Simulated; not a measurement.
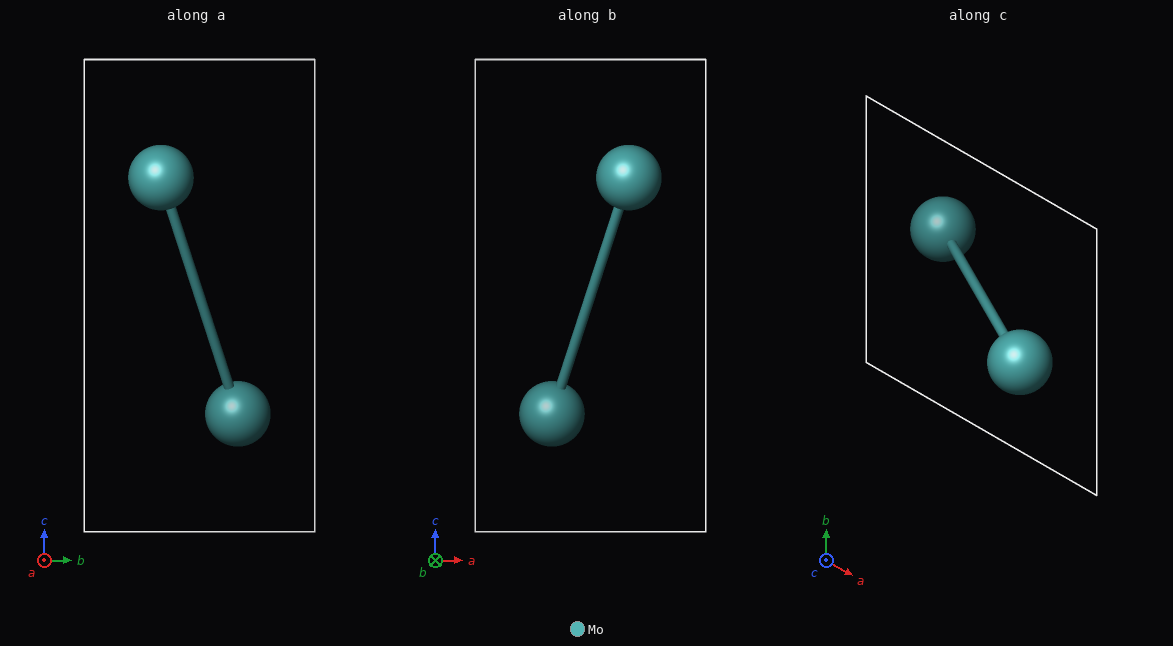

Figure: ball-and-stick view along the a axis, along the b axis and along the c axis. Thin lines show the conventional unit cell, with boundary atoms drawn in all their periodic places.

Lattice parameters: a = 2.804 Å, b = 2.804 Å, c = 4.973 Å, α = 90.00°, β = 90.00°, γ = 120.00°.

**Reconstruct the structure as a table of Wyckoff sites.**

Space group P6_3/mmc (No. 194).
| atom | site | x | y | z |
| --- | --- | --- | --- | --- |
| Mo | 2c | 0.3333 | 0.6667 | 0.2500 |

The model was built from a structure type filled with this element by a generator (whether the element takes this form wasn't checked). Earlier steps of the study may have refined or changed the cell and positions. It was run through an electronic-structure code as a DFT input.

At this level of theory the cell isn't at rest (stretched, at -8 GPa), so its distances can differ from those at equilibrium, the more so the softer the solid.

The revPBE equation of state behind this (2 atoms in its input) took 2.7 s of wall time on 2 threads (processor not recorded). The program was a development build.
